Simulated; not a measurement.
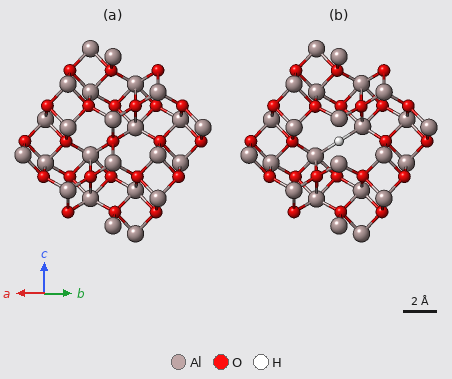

Left: perfect Al2O3. Right: the same region with one point defect, after relaxing the atoms in a supercell of 120 sites. The picture is a ball-and-stick view of the atoms within 6.0 Å of one point, in a slice 3.4 Å thick across the line of sight, seen along [110].

Computed with DFT, PBEsol, PAW, plane waves. Settings: plane-wave cutoff 420 eV; k-point mesh 1 × 1 × 1; mesh shifted by (0.25, 0.25, 0.25); no spin polarisation. Fermi-Dirac smearing of 0.01 eV. A uniform background neutralises the charged cell. The axes drawn are those of the host's conventional cell.

Which defect is it?

Answer. An oxygen atom is replaced by hydrogen.

The charge state of the cell is +1.

How does the lattice respond?

Answer. In the host the O atom has 4 Al at 1.86 to 1.97 Å; the H atom ends with 4 Al at 1.92 to 2.16 Å. Of the host's atoms, an aluminium atom moves furthest from its site, by 0.11 Å. The H atom itself moves about 0.12 Å from where it was put, the exact value depending on how a shift of the host is counted.

Limits of the set-up: the cell is charged, on a uniform background, and energies carry no finite-size correction.

Run time: the PBEsol relaxation behind this (120 atoms in its input) took 5.4 s of wall time on one NVIDIA GB200 GPU, with 8 threads of Arm Neoverse V2. The command was `dft run in.yaml --threads 8 --pin off --max-ram 118750MiB --runs-dir r --events-out ev --progress --plain --backend cuda --devices 0, --max-vram 170GiB`. The machine was shared with other jobs. The program was a development build.
